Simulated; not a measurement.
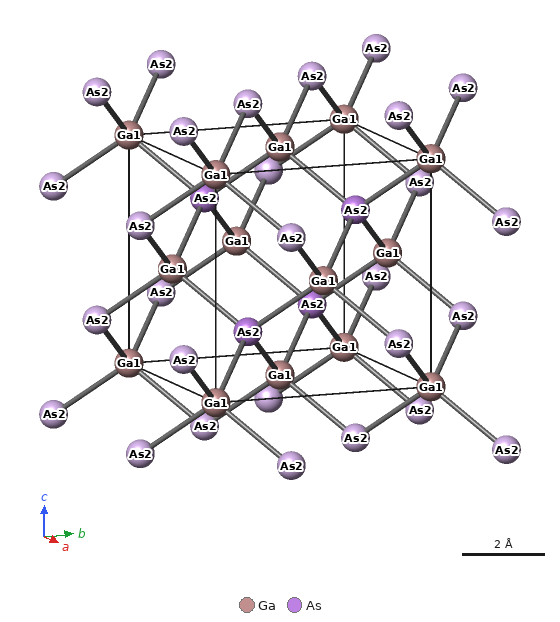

The structure (ball-and-stick view of the cell 4 times as large as that of the calculation, set on its symmetry axes, seen slightly off an axis; neighbours outside the cell are drawn fainter; atoms are numbered from 1 in the order of the input). Near neighbours in the crystal (not all of them lie inside the picture): Ga has 4 As at 2.45 Å; As has 4 Ga at 2.45 Å.

## Run report: GaAs, band-structure calculation (part 1 of 2)

System: GaAs (F-43m, 2 atoms in the cell).
Method: DFT, HSE06, plane waves, PAW, no spin polarisation (unnamed code).

The structure was built on a prototype by a generator. The geometry comes from this level: r2SCAN. Figures and captions count atoms from 1; the log counts them from 0 in places.

Log:
```
Warning: output.stress: scf.convergence.dr2_threshold = 1e-7 eV (the SCF's general default) is looser than the 2e-10 eV advised for a printed stress (1e-10 eV for each atom of the cell: 2). What an SCF threshold leaves in a stress goes as its square root, and in the free energy as the threshold itself, and one threshold admits the most on a small cell: of the crystals measured, under no hybrid functional and no lock of the moments, on runs that ended without the residual-converged pass, on stresses that held no estimate of that error, the worst erred by over 100 MPa in a component at 1e-7 eV an atom and by under 5 at 1e-10. Set scf.convergence.dr2_threshold to 2e-10 eV or tighter. The threshold is an SCF's pass mark: one that does not reach it within its budget of iterations ends unconverged, or closes short of it on a stop that the run arms, and scf.convergence.dr2_threshold's page says what that costs each kind of run
Warning: output.stress: scf.exx.energy_threshold = 1e-6 eV is looser than the 2e-8 eV advised for a stress under a hybrid functional (1e-8 eV for each atom of the cell: 2). Every SCF of the exchange loop can meet its threshold on dr2 while the loop round them stops early: no threshold on dr2 bounds what that leaves in the stress. Set scf.exx.energy_threshold to 2e-8 eV or tighter. The threshold is the loop's pass mark: a loop that does not reach it within its budget of cycles ends unconverged, and scf.exx.energy_threshold's page has the law
scf.n_extra_bands = 4 over 14 filled bands (N_el = 28.0): the run solves 18 bands
Engine: dft, aarch64-unknown-linux-gnu
Pseudopotentials: kind: paw
Pseudopotential: Ga, paw, valence charge 13, recommended cutoff 420 eV (normal), Ga.paw
Pseudopotential: As, paw, valence charge 15, recommended cutoff 420 eV (normal), As.paw
Functional definition: HSE06
  parameter a = 0.25
  parameter omega = 0.11/bohr
  exchange = pbe_x - a*pbe_x_sr(omega) + a*exact_x_sr(omega)
  correlation = pbe_c
davidson cushion auto → on  (no smearing: the cushion is to keep the highest requested band from converging to the state above it; pin scf.eigensolver.cushion to override)
Crystal: 2 atoms, lattice volume = 45.479 Å³
Basis set: ecut = 420 eV, 893 PW (Γ), exchange–correlation on 54×54×54 points (8 copies of the dense FFT grid, shifted against one another)
Bands: 18, of which v1, the nominal top of the filled ones, is band 14 counted from 1 (13 counted from 0)
Symmetry: 24 space group operations
Space group: F-43m (ITA 216), of the structure as read, at distance tolerance 3.6e-5 Å
k-points: 16 of 216 (time reversal used)
Non-local potential: Ga, projectors of the file, l = 0: 2, l = 1: 2, l = 2: 3, l = 3: 1
Non-local potential: As, projectors of the file, l = 0: 2, l = 1: 2, l = 2: 3, l = 3: 1
PAW form: soft (Blöchl's): semilocal exchange-correlation on the pseudo side does not see the compensation charge
PAW frozen core: Ga, regenerated for the run's functional, and the local potential with it (the file was generated under x = pbe(κ = 0.804, μ = 0.2195149727645171), c = pbe(β = 0.06672455060314922))
PAW frozen core: As, regenerated for the run's functional, and the local potential with it (the file was generated under x = pbe(κ = 0.804, μ = 0.2195149727645171), c = pbe(β = 0.06672455060314922))
PAW one-centre angular grid: Ga, 590 points (default); XC on 64 Gauss nodes
PAW one-centre angular grid: As, 590 points (default); XC on 64 Gauss nodes
Initial density: superposition of atomic densities (neutral atoms: chi_scale 0, normalization atom), corrected by the library's trained network
Initial wavefunctions: pseudopotential atomic-orbital guess
Functional: x = pbe(κ = 0.804, μ = 0.2195149727645171), c = pbe(β = 0.06672455060314922), warm-up for x = pbe(κ = 0.804, μ = 0.2195149727645171) + 0.25 (exact − pbe) at short range (hse, ω = 0.20786987370883472 Å⁻¹), c = pbe(β = 0.06672455060314922); HSE06 as pw.x's `hse` composes it (authors' and Libxc's form: `xc: wpbeh`)
SCF iter   1: F=—  HF=-8639.820961 eV  |F-HF|=—  |Δ(HF+E_count)|=         —  Δρ=1.45e-3  dr2=1.80e-3  ethr=1.77e-3  ⟨swp⟩=5.9  Hψ=1167  notcnv=0
preconditioner: auto → none  [insulator: Δε(μ)=0.461 eV  Ē_g=15.463 eV  n_scr=14 (ndim 8)  ℏωp=23.4 eV  f_vac=0.091]
iter 2 solved again at ethr=5.26e-7 eV; its pass at ethr=6.43e-6 eV (dr2=1.47e-4 eV) is discarded
SCF iter   2: F=—  HF=-8639.820706 eV  |F-HF|=—  |Δ(HF+E_count)|=   2.55e-4  Δρ=4.42e-4  dr2=1.48e-4  ethr=5.26e-7  ⟨swp⟩=2.5  Hψ=1620  notcnv=0
SCF iter   3: F=—  HF=-8639.820700 eV  |F-HF|=—  |Δ(HF+E_count)|=   6.27e-6  Δρ=2.25e-4  dr2=2.76e-5  ethr=5.26e-7  ⟨swp⟩=3.0  Hψ=838  notcnv=0
SCF iter   4: F=-8639.820721 eV  HF=-8639.820720 eV  |F-HF|=5.45e-7  |Δ(HF+E_count)|=   2.04e-5  Δρ=9.39e-5  dr2=4.89e-6  ethr=9.87e-8  ⟨swp⟩=3.0  Hψ=832  notcnv=0
SCF 1 stopped early in 4 iterations: F = -8639.820721 eV  dr2 = 4.89e-6
  greatest PAW one-centre occupation: 0.999 electrons in one spin orbital (limit 2), on the As atom at site 1 (counted from 0), in its partial waves of l = 2
Initial density: handed on by an earlier stage of this run
Initial wavefunctions: those handed on with the density
Functional: x = pbe(κ = 0.804, μ = 0.2195149727645171) + 0.25 (exact − pbe) at short range (hse, ω = 0.20786987370883472 Å⁻¹), c = pbe(β = 0.06672455060314922); HSE06 as pw.x's `hse` composes it (authors' and Libxc's form: `xc: wpbeh`)
Exchange kernel: α = 0.2500, screened, ω = 0.2079 Å⁻¹, Wigner–Seitz truncation, v(0) = 1046.6409 eV·Å³, q-mesh 6×6×6, nearest image of the exchange supercell L = 24.04 Å, pair-density grid 15×15×15, without the augmentation charges, whose exchange is taken in its separable form by FFT convolution over the k-point mesh (sized by the pseudopotential files, 24×24×24 at the most), smooth part of the exact exchange by density-matrix convolution
Frozen-core exchange: fock
SCF iter   1: F=—  HF=-8641.597174 eV  |F-HF|=—  |Δ(HF+E_count)|=         —  Δρ=1.29e-2  dr2=2.90e-2  ethr=1.75e-7  ⟨swp⟩=7.3  Hψ=1601  notcnv=0
preconditioner: auto → none  [insulator: Δε(μ)=1.263 eV  Ē_g=18.168 eV  n_scr=14 (ndim 8)  ℏωp=23.4 eV  f_vac=0.081]
SCF iter   2: F=—  HF=-8641.577529 eV  |F-HF|=—  |Δ(HF+E_count)|=   1.96e-2  Δρ=2.86e-3  dr2=2.32e-3  ethr=1.75e-7  ⟨swp⟩=5.0  Hψ=1297  notcnv=0
SCF iter   3: F=—  HF=-8641.586344 eV  |F-HF|=—  |Δ(HF+E_count)|=   8.82e-3  Δρ=3.14e-3  dr2=1.47e-3  ethr=1.75e-7  ⟨swp⟩=4.2  Hψ=1219  notcnv=0
SCF iter   4: F=—  HF=-8641.586192 eV  |F-HF|=—  |Δ(HF+E_count)|=   1.52e-4  Δρ=1.12e-3  dr2=2.40e-4  ethr=1.75e-7  ⟨swp⟩=4.0  Hψ=1037  notcnv=0
SCF iter   5: F=—  HF=-8641.586205 eV  |F-HF|=—  |Δ(HF+E_count)|=   1.26e-5  Δρ=3.91e-5  dr2=1.54e-5  ethr=1.75e-7  ⟨swp⟩=3.1  Hψ=779  notcnv=0
SCF iter   6: F=—  HF=-8641.586397 eV  |F-HF|=—  |Δ(HF+E_count)|=   1.92e-4  Δρ=2.21e-4  dr2=8.92e-6  ethr=4.99e-9  ⟨swp⟩=4.2  Hψ=1134  notcnv=0
SCF iter   7: F=-8641.586389 eV  HF=-8641.586390 eV  |F-HF|=2.49e-7  |Δ(HF+E_count)|=   7.05e-6  Δρ=1.80e-5  dr2=2.33e-7  ethr=4.99e-9  ⟨swp⟩=4.0  Hψ=930  notcnv=0
SCF 2 stopped early in 7 iterations: F = -8641.586389 eV  dr2 = 2.33e-7
hybrid outer 1: dexx = +1.059e-2 eV, tail = 6.69e-5 eV
Exchange kernel: α = 0.2500, screened, ω = 0.2079 Å⁻¹, Wigner–Seitz truncation, v(0) = 1046.6409 eV·Å³, q-mesh 6×6×6, nearest image of the exchange supercell L = 24.04 Å, pair-density grid 15×15×15, without the augmentation charges, whose exchange is taken in its separable form by FFT convolution over the k-point mesh (sized by the pseudopotential files, 24×24×24 at the most), smooth part of the exact exchange by density-matrix convolution
Frozen-core exchange: fock
SCF iter   1: F=—  HF=-8641.586509 eV  |F-HF|=—  |Δ(HF+E_count)|=         —  Δρ=7.16e-5  dr2=2.20e-6  ethr=1.20e-6  ⟨swp⟩=2.9  Hψ=670  notcnv=0
preconditioner: auto → none  [insulator: Δε(μ)=1.363 eV  Ē_g=17.996 eV  n_scr=14 (ndim 8)  ℏωp=23.4 eV  f_vac=0.079]
SCF iter   2: F=—  HF=-8641.586510 eV  |F-HF|=—  |Δ(HF+E_count)|=   7.51e-7  Δρ=2.93e-5  dr2=3.26e-7  ethr=6.09e-9  ⟨swp⟩=4.0  Hψ=1142  notcnv=0
SCF iter   3: F=—  HF=-8641.586511 eV  |F-HF|=—  |Δ(HF+E_count)|=   8.10e-7  Δρ=1.55e-5  dr2=1.21e-7  ethr=6.75e-10  ⟨swp⟩=4.0  Hψ=949  notcnv=0
SCF iter   4: F=—  HF=-8641.586511 eV  |F-HF|=—  |Δ(HF+E_count)|=   2.62e-8  Δρ=1.41e-6  dr2=2.52e-9  ethr=3.79e-10  ⟨swp⟩=3.0  Hψ=745  notcnv=0
SCF iter   5: F=-8641.586511 eV  HF=-8641.586511 eV  |F-HF|=1.13e-9  |Δ(HF+E_count)|=   1.02e-8  Δρ=5.91e-7  dr2=2.02e-9  ethr=2.12e-12  ⟨swp⟩=4.0  Hψ=1143  notcnv=0
SCF 3 converged in 5 iterations: F = -8641.586511 eV  dr2 = 2.02e-9
  Residual-converged pass: ⟨swp⟩=1.1  Hψ=354  notcnv=0  max |occ|·‖R‖ = 1.9e-6 eV (tolerance 2.4e-6 eV)  dr2=2.02e-9  dr2_onsite=1.37e-9  max |Δocc| = 0.0e0
```

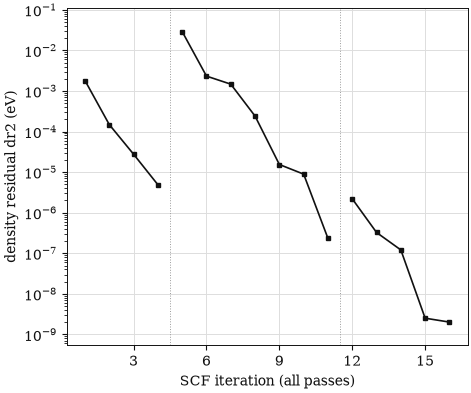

Convergence of the self-consistent field: density residual dr2 against the SCF iteration. The run starts with a semilocal functional; after that each stretch between dotted lines is one SCF of the hybrid functional between two exact rebuilds of the exchange operator by the outer loop. Early passes are stopped at a loose threshold. The passes take 4, 7 and 5 iterations.

```
hybrid outer 2: dexx = +1.039e-6 eV, tail = 3.77e-8 eV, Δε = 2.92e-3 eV (about 1.07e-4 eV left of the loop's levels)
NSCF: frozen V_eff on 6 k-points
hybrid SCF converged: 2 outer / 12 inner (+4 warm-up), last move |dexx| = 1.04e-6 eV, tail = 3.77e-8 eV
Stability not checked: this state was not tested for a lower state beside it, because the functional holds exact exchange (a hybrid, or Hartree-Fock), whose exchange loop this test does not read (fock_operator; see scf.lower_state_search)
Free energy (F): -8641.586511 eV
Frozen-core exchange: fock
Harris-Foulkes:  -8641.586511 eV  (|F-HF|=1.13e-9)
Internal energy: -8641.586511 eV  (E = F + TS)
E sigma→0 (E₀):  -8641.586511 eV
Fermi energy:    7.691207 eV
--- Per-component energies (eV) ---
  E_band       = -389.650460
  E_kinetic    = 217.540961
  E_local      = -3929.459259  (includes V_loc(G=0)·N_el)
  E_nonlocal   = -244.698731
  E_hartree    = 1983.373609
  E_xc         = -119.293494
  E_vxc        = -109.889330  (∫ρ·V_xc dr)
  E_exx        = -109.347873  (= α·E_x^exact, valence–valence)
  E_paw        = -3746.265207  (= ΣΔE_a)
  E_vpaw       = -71.195678  (= ΣTr[D̂ρ^β])
  E_aug_tail   = -0.000132  (compensation charges beyond the density's cutoff)
  E_ewald      = -2692.788388
  E_core_change = -0.647998  (= ΣΔE_core)
  E_smearing   = -0.000000  (= −TS)
  E_closure    = -0.000000  (closes the sum)
  Σ components = -8641.586511   (vs F -8641.586511, Δ=1.82e-12)
--- Forces (eV/Å), atoms counted from 1 ---
  atom   1  Ga     0.00000000    -0.00000000     0.00000000
  atom   2  As    -0.00000000    -0.00000000     0.00000000
  max |Σ_I F_I| component: 1.99e-16 eV/Å
--- Stress (GPa, compression-positive) ---
        0.627660      -0.000000      -0.000000
        0.000000       0.627660       0.000000
       -0.000000       0.000000       0.627660
  P = ⅓ Tr σ = 0.6277 GPa (6.277 kbar)
--- Band table (eV; the first three rows and the last of 16) ---
  k-point 0: bands = ["-30.8526", "-30.8526", "-30.8526", "-30.8413", "-30.8413", "-9.7289", "-9.7289", "-9.7289", "-9.6493", "-9.6493", "-6.2147", "7.6912", "7.6912", "7.6912", "9.0553", "12.2222", "12.2222", "12.2222"]
  k-point 1: bands = ["-30.8525", "-30.8524", "-30.8524", "-30.8413", "-30.8413", "-9.7420", "-9.7236", "-9.7236", "-9.6496", "-9.6496", "-5.8733", "4.9054", "7.2927", "7.2927", "10.1147", "12.8017", "12.8017", "13.2106"]
  k-point 2: bands = ["-30.8523", "-30.8520", "-30.8520", "-30.8411", "-30.8411", "-9.7672", "-9.7145", "-9.7145", "-9.6486", "-9.6486", "-4.9811", "1.9196", "6.7035", "6.7035", "9.6629", "13.2253", "13.2253", "15.9274"]
  k-point 15: bands = ["-30.8527", "-30.8515", "-30.8509", "-30.8414", "-30.8406", "-9.7997", "-9.6969", "-9.6880", "-9.6629", "-9.6439", "-3.4515", "0.4939", "4.0908", "4.2682", "11.6673", "11.9454", "15.8094", "16.1072"]
```

The HSE06 single point behind this (2 atoms in its input) took 70 s of wall time on 2 threads of Arm Neoverse V1. Command: `dft run input.yaml --threads 2 --pin off --max-ram 2211MiB --backend cpu --events-out ev --progress --plain --runs-dir out`. The host was shared with other jobs. The unnamed code was a development build.
